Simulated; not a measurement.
System: Os (space group Fd-3m).

Method: plane-wave DFT, scalar-relativistic PAW made under PBE with cores redone for the functional, no dispersion; the given relaxed cell is scaled uniformly, energy at zero smearing counts from the unscaled cell, pressure at the given Fermi-Dirac smearing is positive in compression. All runs: no spin polarisation.

wave cutoff 420 eV; smearing width 0.1 eV; k mesh 11×11×11.

V(given) differs: LDA 20.49 Å³/atom, PBEsol 20.82 Å³/atom, RPBE 21.72 Å³/atom.

Predict the pressure against V/V(given), with one curve for each functional. The cases: LDA; PBEsol; RPBE.

The fitted equilibrium volumes, smallest first, are LDA 20.48, PBEsol 20.81, RPBE 21.71 Å³/atom. The fitted bulk moduli, smallest first, are RPBE 196, PBEsol 223, LDA 233 GPa. For LDA, the pressure falls from 39.66 GPa at V/V(given) 0.88 to −20.32 GPa at 1.12, and changes sign near 1.00. For PBEsol, the pressure falls from 37.95 GPa at V/V(given) 0.88 to −19.46 GPa at 1.12, and changes sign near 1.00.

LDA:
```json
{"V/V(given)": "0.88", "pressure (GPa)": "39.66"}
{"V/V(given)": "0.92", "pressure (GPa)": "23.43"}
{"V/V(given)": "0.96", "pressure (GPa)": "10.43"}
{"V/V(given)": "1.00", "pressure (GPa)": "0.00"}
{"V/V(given)": "1.04", "pressure (GPa)": "-8.35"}
{"V/V(given)": "1.08", "pressure (GPa)": "-15.02"}
{"V/V(given)": "1.12", "pressure (GPa)": "-20.32"}
```

PBEsol:
```json
{"V/V(given)": "0.88", "pressure (GPa)": "37.95"}
{"V/V(given)": "0.92", "pressure (GPa)": "22.39"}
{"V/V(given)": "0.96", "pressure (GPa)": "9.93"}
{"V/V(given)": "1.00", "pressure (GPa)": "-0.05"}
{"V/V(given)": "1.04", "pressure (GPa)": "-8.03"}
{"V/V(given)": "1.08", "pressure (GPa)": "-14.40"}
{"V/V(given)": "1.12", "pressure (GPa)": "-19.46"}
```

RPBE:
```json
{"V/V(given)": "0.88", "pressure (GPa)": "33.58"}
{"V/V(given)": "0.92", "pressure (GPa)": "19.81"}
{"V/V(given)": "0.96", "pressure (GPa)": "8.81"}
{"V/V(given)": "1.00", "pressure (GPa)": "0.03"}
{"V/V(given)": "1.04", "pressure (GPa)": "-6.96"}
{"V/V(given)": "1.08", "pressure (GPa)": "-12.52"}
{"V/V(given)": "1.12", "pressure (GPa)": "-16.92"}
```

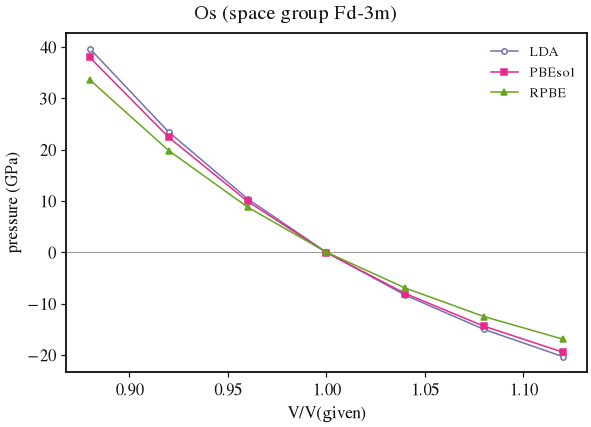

Time and hardware: 21 timed runs behind this (inputs of 2 atoms) needed 0.8 to 1.8 s of wall time each (median 1.2 s), on 2 threads of various Arm Neoverse and Intel Xeon processors. Of these: PBEsol equation of state (7 runs), 0.8 to 1.2 s each; RPBE equation of state (7 runs), 1.1 to 1.7 s each. Each time covers all that its run computed. The hosts were shared, and the program was a development build.
